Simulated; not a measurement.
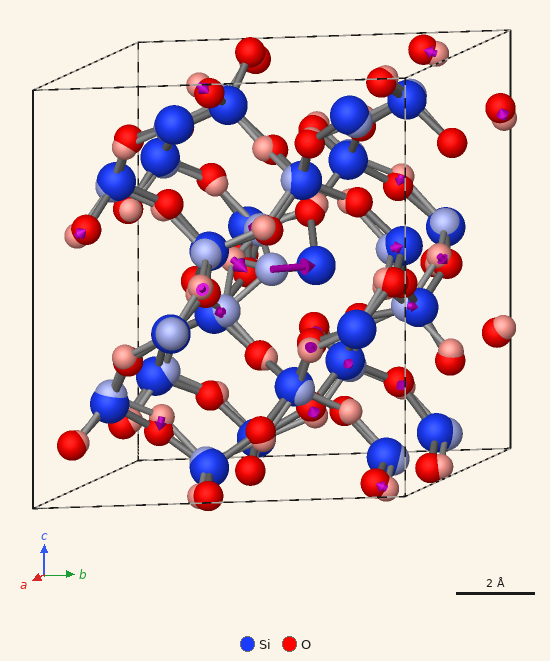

This is a relaxation of a defect cell of composition Si$_{25}$O$_{48}$ (cell charge +2). The starting structure is drawn faded, the final one solid; purple arrows show the displacements, at their true length.

Style: ball-and-stick. Shown: the cell of the calculation (origin shifted), slightly off an axis.

Level of theory: DFT, PBEsol, PAW, plane waves. Settings: plane-wave cutoff 420 eV; k-point mesh 1 × 1 × 1; mesh shifted by (0.25, 0.25, 0.25); no spin polarisation; atoms relaxed in a fixed cell; force threshold 0.03 eV/Å; at most 80 steps.

### Describe the change and its energy.

After 19 geometry steps the energy has fallen by 26.868 eV per cell of the calculation. The largest force component goes from 52 to 0.024 eV/Å. The atom that moves furthest is a Si atom (1.39 Å along [−1 2 0]). By element the largest moves are Si 1.39 Å, O 0.67 Å. The cell stays as it was. Near-neighbour distances that change, for instance: O–Si 3.597 → 2.157 Å, Si–Si 1.645 → 2.944 Å, O–Si 2.377 → 3.555 Å, Si–Si 3.025 → 4.166 Å. New near contacts form, among them: O–Si (3.03 → 1.99 Å). Near contacts open, among them: Si–Si (1.64 → 2.94 Å). Bond angles that change, for instance: O–Si–O 146.9° → 89.2°, O–Si–O 79.9° → 107.0°, O–Si–O 82.2° → 106.0°.

Limits of the set-up: the cell is charged, on a uniform background, and energies carry no finite-size correction.

The PBEsol relaxation behind this (73 atoms in its input) took 21 s (wall time) on one NVIDIA GB300 GPU, with 8 threads of Arm Neoverse V2. The command was `dft run in.yaml --threads 8 --pin off --max-ram 118750MiB --runs-dir r --events-out ev --progress --plain --backend cuda --devices 0,`. The host was shared, so the time is rough. The program was a development build.
